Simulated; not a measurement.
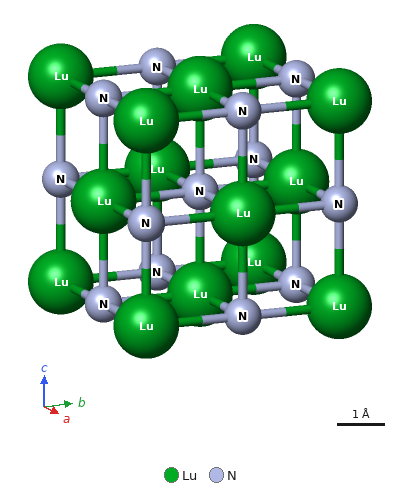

Figure 1. The structure as given in the input (ball-and-stick view of the cell 4 times as large as that of the calculation, set on its symmetry axes, seen slightly off an axis). An atom can appear more than once, as a periodic image.

Run report: LuN, geometry relaxation (part 1 of 2)

LuN (Fm-3m, 2 atoms in the cell), computed with DFT, PBEsol, PAW with the program's default frozen-core files, scalar-relativistic, no spin polarisation.

The structure was built on a prototype by a generator; it need not be a known phase. It belongs to a series of runs on one base structure; here: cell relaxed at zero pressure.

The input:
```yaml
crystal:
  lattice:
    - [0.0, 2.2691048422, 2.2691048422]
    - [2.2691048422, 0.0, 2.2691048422]
    - [2.2691048422, 2.2691048422, 0.0]
  atoms:
    - { symbol: Lu, position: [0.0, 0.0, 0.0] }
    - { symbol: "N", position: [0.5, 0.5, 0.5] }
kpoints:
  mp_grid: { grid: [15, 15, 15] }
scf:
  occupations: { method: fermi_dirac, width: 0.08 }
hamiltonian:
  xc: pbesol
  pseudopotentials: { kind: paw }
output:
  forces: true
  stress: true
relax:
  f_tol: 0.005
  max_steps: 40
  cell: {}
```

Machine: 1 thread of Intel Xeon (Granite Rapids), 32 GiB of memory available, shared host.

Run as:
```bash
dft run input.yaml --threads 1 --pin off --max-ram 3584MiB --backend cpu --events-out ev --progress --plain --runs-dir out
```

Log:
```
Engine: dft, x86_64-unknown-linux-gnu
Pseudopotentials: kind: paw
Pseudopotential: Lu, paw, valence charge 25, recommended cutoff 420 eV (normal), Lu.paw
Pseudopotential: N, paw, valence charge 5, recommended cutoff 420 eV (normal), N.paw
Functional definition: PBEsol
  exchange = pbesol_x
  correlation = pbesol_c
Crystal: 2 atoms, lattice volume = 23.367 Å³
Basis set: ecut = 420 eV, 459 PW (Γ), exchange–correlation on 48×48×48 points (8 copies of the dense FFT grid, shifted against one another)
Bands: 19, of which v1, the nominal top of the filled ones, is band 15 counted from 1 (14 counted from 0)
Symmetry: 48 space group operations
Space group: Fm-3m (ITA 225), of the structure as read, at distance tolerance 2.9e-5 Å
k-points: 120 of 3375
Non-local potential: Lu, projectors of the file, l = 0: 3, l = 1: 2, l = 2: 2, l = 3: 3
Non-local potential: N, projectors of the file, l = 0: 2, l = 1: 2, l = 2: 1
PAW form: soft (Blöchl's): semilocal exchange-correlation on the pseudo side does not see the compensation charge
PAW frozen core: Lu, regenerated for the run's functional, and the local potential with it (the file was generated under x = pbe(κ = 0.804, μ = 0.2195149727645171), c = pbe(β = 0.06672455060314922))
PAW frozen core: N, regenerated for the run's functional, and the local potential with it (the file was generated under x = pbe(κ = 0.804, μ = 0.2195149727645171), c = pbe(β = 0.06672455060314922))
PAW one-centre angular grid: Lu, 590 points (default); XC on 64 Gauss nodes
PAW one-centre angular grid: N, 110 points (default); XC on 64 Gauss nodes
Initial density: superposition of atomic densities (neutral atoms: chi_scale 0, normalization atom), corrected by the library's trained network
Initial wavefunctions: pseudopotential atomic-orbital guess
Functional: x = pbesol(κ = 0.804, μ = 0.12345679012345678), c = pbesol(β = 0.046)
SCF iter   1: F=—  HF=-14993.666225 eV  |F-HF|=—  |Δ(HF+E_count)|=         —  Δρ=1.63e-2  dr2=6.71e-2  ethr=1.77e-3  ⟨swp⟩=5.6  Hψ=13418  notcnv=0
preconditioner: auto → Kerker (q_TF=auto, 2.844 Å⁻¹)  [metal: Δε(μ)=0.061 eV  Ē_g=14.855 eV  σ=0.080 eV  W_gap=0.18  n_scr=14 (ndim 8)  ℏωp=40.6 eV  f_vac=0.000  D(μ)=0.15/eV (n_scr^D=0)]
SCF iter   2: F=—  HF=-14993.647759 eV  |F-HF|=—  |Δ(HF+E_count)|=   1.85e-2  Δρ=2.70e-3  dr2=1.99e-3  ethr=2.24e-4  ⟨swp⟩=2.6  Hψ=5479  notcnv=0
SCF iter   3: F=—  HF=-14993.647768 eV  |F-HF|=—  |Δ(HF+E_count)|=   9.31e-6  Δρ=2.17e-3  dr2=6.79e-4  ethr=6.63e-6  ⟨swp⟩=3.1  Hψ=5385  notcnv=0
SCF iter   4: F=—  HF=-14993.647440 eV  |F-HF|=—  |Δ(HF+E_count)|=   3.28e-4  Δρ=1.17e-3  dr2=1.74e-4  ethr=2.26e-6  ⟨swp⟩=2.5  Hψ=4750  notcnv=0
SCF iter   5: F=—  HF=-14993.647426 eV  |F-HF|=—  |Δ(HF+E_count)|=   1.41e-5  Δρ=3.18e-4  dr2=2.79e-5  ethr=5.80e-7  ⟨swp⟩=2.0  Hψ=3418  notcnv=0
SCF iter   6: F=—  HF=-14993.647418 eV  |F-HF|=—  |Δ(HF+E_count)|=   8.04e-6  Δρ=7.07e-5  dr2=8.45e-7  ethr=9.31e-8  ⟨swp⟩=2.0  Hψ=3905  notcnv=0
SCF iter   7: F=—  HF=-14993.647418 eV  |F-HF|=—  |Δ(HF+E_count)|=   3.24e-7  Δρ=3.88e-5  dr2=1.93e-7  ethr=3.33e-10  ⟨swp⟩=7.0  Hψ=12871  notcnv=0
SCF iter   8: F=-14993.647418 eV  HF=-14993.647418 eV  |F-HF|=5.80e-9  |Δ(HF+E_count)|=   3.77e-8  Δρ=6.66e-6  dr2=6.13e-9  ethr=3.33e-10  ⟨swp⟩=5.7  Hψ=10288  notcnv=0
SCF 1 converged in 8 iterations: F = -14993.647418 eV  dr2 = 6.13e-9
  greatest PAW one-centre occupation: 0.998 electrons in one spin orbital (limit 2), on the Lu atom at site 0 (counted from 0), in its partial waves of l = 0
relax step   1: F+E_penalty+E_count = -14993.64741821 eV  Δ(F+E_penalty+E_count) = +0.000e0 eV  max|allowed force component| = 2.679e-30 eV/Å  Δτ_max = 0.0000 Å  P = +24.167 GPa  Ω = 23.367 Å³  (8 SCF iters, dr2 threshold 1.00e-7 eV, accepted)
Crystal: 2 atoms, lattice volume = 26.744 Å³
Basis set: ecut = 420 eV, 531 PW (Γ), exchange–correlation on 48×48×48 points (8 copies of the dense FFT grid, shifted against one another)
Initial density: handed on by an earlier stage of this run
Initial wavefunctions: those handed on with the density
iter 1 solved again at ethr=2.66e-4 eV; its pass at ethr=3.10e-3 eV (dr2=7.99e-2 eV) is discarded
SCF iter   1: F=—  HF=-14993.819454 eV  |F-HF|=—  |Δ(HF+E_count)|=         —  Δρ=1.88e-2  dr2=7.99e-2  ethr=2.66e-4  ⟨swp⟩=2.0  Hψ=20737  notcnv=0
preconditioner: auto → Kerker (q_TF=auto, 2.781 Å⁻¹)  [metal: Δε(μ)=0.145 eV  Ē_g=14.530 eV  σ=0.080 eV  W_gap=0.42  n_scr=14 (ndim 8)  ℏωp=38.0 eV  f_vac=0.000  D(μ)=0.08/eV (n_scr^D=0)]
SCF iter   2: F=—  HF=-14993.802196 eV  |F-HF|=—  |Δ(HF+E_count)|=   1.73e-2  Δρ=3.38e-3  dr2=2.48e-3  ethr=2.66e-4  ⟨swp⟩=3.7  Hψ=6121  notcnv=0
SCF iter   3: F=—  HF=-14993.798773 eV  |F-HF|=—  |Δ(HF+E_count)|=   3.42e-3  Δρ=4.27e-3  dr2=2.32e-3  ethr=8.25e-6  ⟨swp⟩=4.2  Hψ=7557  notcnv=0
SCF iter   4: F=—  HF=-14993.798084 eV  |F-HF|=—  |Δ(HF+E_count)|=   6.89e-4  Δρ=2.27e-3  dr2=8.53e-4  ethr=7.74e-6  ⟨swp⟩=2.6  Hψ=4496  notcnv=0
SCF iter   5: F=—  HF=-14993.798011 eV  |F-HF|=—  |Δ(HF+E_count)|=   7.36e-5  Δρ=6.05e-4  dr2=1.06e-4  ethr=2.84e-6  ⟨swp⟩=3.5  Hψ=5014  notcnv=0
SCF iter   6: F=—  HF=-14993.797996 eV  |F-HF|=—  |Δ(HF+E_count)|=   1.49e-5  Δρ=4.01e-4  dr2=2.34e-5  ethr=3.53e-7  ⟨swp⟩=2.9  Hψ=4854  notcnv=0
SCF iter   7: F=—  HF=-14993.797997 eV  |F-HF|=—  |Δ(HF+E_count)|=   1.63e-6  Δρ=6.81e-5  dr2=9.14e-7  ethr=7.80e-8  ⟨swp⟩=3.0  Hψ=5463  notcnv=0
SCF iter   8: F=-14993.797997 eV  HF=-14993.797997 eV  |F-HF|=6.24e-9  |Δ(HF+E_count)|=   2.77e-7  Δρ=1.21e-5  dr2=3.11e-8  ethr=6.67e-10  ⟨swp⟩=7.4  Hψ=13312  notcnv=0
SCF 2 converged in 8 iterations: F = -14993.797997 eV  dr2 = 3.11e-8
relax step   2: F+E_penalty+E_count = -14993.79799706 eV  Δ(F+E_penalty+E_count) = -1.506e-1 eV  max|allowed force component| = 3.599e-30 eV/Å  Δτ_max = 0.0000 Å  P = -5.732 GPa  Ω = 26.744 Å³  energy of the carried Pulay correction = -1.064e-2 eV  (8 SCF iters, dr2 threshold 2.00e-7 eV, accepted)
Crystal: 2 atoms, lattice volume = 26.023 Å³
iter 1 solved again at ethr=6.40e-6 eV; its pass at ethr=3.10e-3 eV (dr2=1.92e-3 eV) is discarded
SCF iter   1: F=—  HF=-14993.815744 eV  |F-HF|=—  |Δ(HF+E_count)|=         —  Δρ=3.27e-3  dr2=2.21e-3  ethr=6.40e-6  ⟨swp⟩=3.3  Hψ=19298  notcnv=0
preconditioner: auto → Kerker (q_TF=auto, 2.794 Å⁻¹)  [metal: Δε(μ)=0.079 eV  Ē_g=14.436 eV  σ=0.080 eV  W_gap=0.23  n_scr=14 (ndim 8)  ℏωp=38.5 eV  f_vac=0.000  D(μ)=0.07/eV (n_scr^D=0)]
SCF iter   2: F=—  HF=-14993.815293 eV  |F-HF|=—  |Δ(HF+E_count)|=   4.52e-4  Δρ=7.17e-4  dr2=1.24e-4  ethr=6.40e-6  ⟨swp⟩=3.4  Hψ=5056  notcnv=0
SCF iter   3: F=—  HF=-14993.815178 eV  |F-HF|=—  |Δ(HF+E_count)|=   1.15e-4  Δρ=7.72e-4  dr2=7.50e-5  ethr=4.12e-7  ⟨swp⟩=4.0  Hψ=6478  notcnv=0
SCF iter   4: F=—  HF=-14993.815158 eV  |F-HF|=—  |Δ(HF+E_count)|=   1.99e-5  Δρ=4.13e-4  dr2=3.02e-5  ethr=2.50e-7  ⟨swp⟩=2.4  Hψ=4289  notcnv=0
SCF iter   5: F=—  HF=-14993.815155 eV  |F-HF|=—  |Δ(HF+E_count)|=   3.16e-6  Δρ=1.16e-4  dr2=3.95e-6  ethr=1.01e-7  ⟨swp⟩=2.8  Hψ=4178  notcnv=0
SCF iter   6: F=—  HF=-14993.815154 eV  |F-HF|=—  |Δ(HF+E_count)|=   9.46e-7  Δρ=5.96e-5  dr2=5.52e-7  ethr=1.32e-8  ⟨swp⟩=3.4  Hψ=5688  notcnv=0
SCF iter   7: F=-14993.815154 eV  HF=-14993.815154 eV  |F-HF|=9.09e-8  |Δ(HF+E_count)|=   2.12e-8  Δρ=6.88e-6  dr2=1.25e-8  ethr=6.67e-10  ⟨swp⟩=6.7  Hψ=12141  notcnv=0
SCF 3 converged in 7 iterations: F = -14993.815154 eV  dr2 = 1.25e-8
relax step   3: F+E_penalty+E_count = -14993.81515382 eV  Δ(F+E_penalty+E_count) = -1.716e-2 eV  max|allowed force component| = 1.670e-29 eV/Å  Δτ_max = 0.0000 Å  P = -0.829 GPa  Ω = 26.023 Å³  energy of the carried Pulay correction = -8.488e-3 eV  (7 SCF iters, dr2 threshold 2.00e-7 eV, accepted)
Crystal: 2 atoms, lattice volume = 25.905 Å³
iter 1 solved again at ethr=2.55e-7 eV; its pass at ethr=3.10e-3 eV (dr2=7.65e-5 eV) is discarded
SCF iter   1: F=—  HF=-14993.815823 eV  |F-HF|=—  |Δ(HF+E_count)|=         —  Δρ=5.65e-4  dr2=6.63e-5  ethr=2.55e-7  ⟨swp⟩=4.2  Hψ=17823  notcnv=0
preconditioner: auto → Kerker (q_TF=auto, 2.796 Å⁻¹)  [metal: Δε(μ)=0.114 eV  Ē_g=14.473 eV  σ=0.080 eV  W_gap=0.34  n_scr=14 (ndim 8)  ℏωp=38.6 eV  f_vac=0.000  D(μ)=0.08/eV (n_scr^D=0)]
SCF iter   2: F=—  HF=-14993.815809 eV  |F-HF|=—  |Δ(HF+E_count)|=   1.37e-5  Δρ=1.23e-4  dr2=3.25e-6  ethr=2.21e-7  ⟨swp⟩=3.9  Hψ=5291  notcnv=0
SCF iter   3: F=—  HF=-14993.815807 eV  |F-HF|=—  |Δ(HF+E_count)|=   2.66e-6  Δρ=1.39e-4  dr2=2.34e-6  ethr=6.67e-10  ⟨swp⟩=8.2  Hψ=14942  notcnv=0
SCF iter   4: F=—  HF=-14993.815806 eV  |F-HF|=—  |Δ(HF+E_count)|=   7.28e-7  Δρ=7.58e-5  dr2=9.36e-7  ethr=7.79e-9  ⟨swp⟩=2.0  Hψ=3877  notcnv=0
SCF iter   5: F=-14993.815806 eV  HF=-14993.815806 eV  |F-HF|=3.03e-8  |Δ(HF+E_count)|=   1.10e-7  Δρ=2.00e-5  dr2=1.17e-7  ethr=6.67e-10  ⟨swp⟩=6.0  Hψ=14579  notcnv=0
SCF 4 converged in 5 iterations: F = -14993.815806 eV  dr2 = 1.17e-7
relax step   4: F+E_penalty+E_count = -14993.81580565 eV  Δ(F+E_penalty+E_count) = -6.518e-4 eV  max|allowed force component| = 2.393e-29 eV/Å  Δτ_max = 0.0000 Å  P = +0.037 GPa  Ω = 25.905 Å³  energy of the carried Pulay correction = -8.130e-3 eV  (5 SCF iters, dr2 threshold 2.00e-7 eV, accepted)
Initial wavefunctions: pseudopotential atomic-orbital guess (no wavefunctions were taken with the density)
iter 1 solved again at ethr=6.88e-8 eV; its pass at ethr=3.10e-3 eV (dr2=2.06e-5 eV) is discarded
SCF iter   1: F=—  HF=-14993.827909 eV  |F-HF|=—  |Δ(HF+E_count)|=         —  Δρ=7.11e-4  dr2=2.56e-5  ethr=6.88e-8  ⟨swp⟩=5.2  Hψ=23388  notcnv=0
preconditioner: auto → Kerker (q_TF=auto, 2.796 Å⁻¹)  [metal: Δε(μ)=0.113 eV  Ē_g=14.477 eV  σ=0.080 eV  W_gap=0.33  n_scr=14 (ndim 8)  ℏωp=38.6 eV  f_vac=0.000  D(μ)=0.07/eV (n_scr^D=0)]
SCF iter   2: F=—  HF=-14993.827927 eV  |F-HF|=—  |Δ(HF+E_count)|=   1.84e-5  Δρ=3.75e-4  dr2=8.83e-6  ethr=6.88e-8  ⟨swp⟩=3.3  Hψ=5417  notcnv=0
SCF iter   3: F=—  HF=-14993.827932 eV  |F-HF|=—  |Δ(HF+E_count)|=   5.03e-6  Δρ=2.01e-4  dr2=1.43e-6  ethr=2.94e-8  ⟨swp⟩=3.5  Hψ=5397  notcnv=0
SCF iter   4: F=—  HF=-14993.827934 eV  |F-HF|=—  |Δ(HF+E_count)|=   1.74e-6  Δρ=6.74e-5  dr2=3.64e-7  ethr=4.77e-9  ⟨swp⟩=3.4  Hψ=5265  notcnv=0
SCF iter   5: F=—  HF=-14993.827934 eV  |F-HF|=—  |Δ(HF+E_count)|=   1.82e-7  Δρ=1.06e-5  dr2=9.95e-9  ethr=1.21e-9  ⟨swp⟩=2.1  Hψ=4103  notcnv=0
SCF iter   6: F=—  HF=-14993.827934 eV  |F-HF|=—  |Δ(HF+E_count)|=   1.86e-8  Δρ=3.43e-6  dr2=9.76e-10  ethr=3.32e-11  ⟨swp⟩=3.2  Hψ=5469  notcnv=0
SCF iter   7: F=—  HF=-14993.827934 eV  |F-HF|=—  |Δ(HF+E_count)|=   1.04e-9  Δρ=5.29e-7  dr2=4.17e-11  ethr=3.25e-12  ⟨swp⟩=2.8  Hψ=4485  notcnv=0
SCF iter   8: F=-14993.827934 eV  HF=-14993.827934 eV  |F-HF|=0.00e0  |Δ(HF+E_count)|=  5.28e-11  Δρ=1.82e-7  dr2=8.53e-12  ethr=1.00e-12  ⟨swp⟩=8.4  Hψ=14915  notcnv=0
SCF 5 converged in 8 iterations: F = -14993.827934 eV  dr2 = 8.53e-12
relax step   5: F+E_penalty+E_count = -14993.82793426 eV  Δ(F+E_penalty+E_count) = -1.213e-2 eV  max|allowed force component| = 2.511e-29 eV/Å  Δτ_max = 0.0000 Å  P = +0.555 GPa  Ω = 25.905 Å³  stress off target by 5.55e-1 GPa  SCF on the basis re-selected at this cell (its energy is not comparable with the rows above)  (8 SCF iters)
basis re-selected at this cell: Δ(F+E_penalty+E_count) = -1.213e-2 eV, ΔP = +0.518 GPa vs the last step (what re-selecting the basis moved, of the pressure what is left beyond the Pulay correction that the steps carried, after the strain that the cell walked since its last selection, with what the two solves' SCF thresholds leave and, on support functions, any second-order correction that the steps lacked; it is no measure of the basis error at this ecutwfc). This SCF's stress stands 5.55e-1 GPa from its target on what of the cell is left free (relax.cell.stress_tol is 5.00e-2 GPa) and its largest allowed force component is 2.51e-29 eV/Å (relax.f_tol is 5.00e-3 eV/Å): not within both, so this SCF does not close the relaxation
Crystal: 2 atoms, lattice volume = 25.981 Å³
iter 1 solved again at ethr=9.74e-8 eV; its pass at ethr=3.10e-3 eV (dr2=2.92e-5 eV) is discarded
```

Timing: the run behind this (2 atoms in its input) took 14 s of wall time on one thread of Intel Xeon 6975P-C (Granite Rapids). The machine was shared, and the program was a development build.
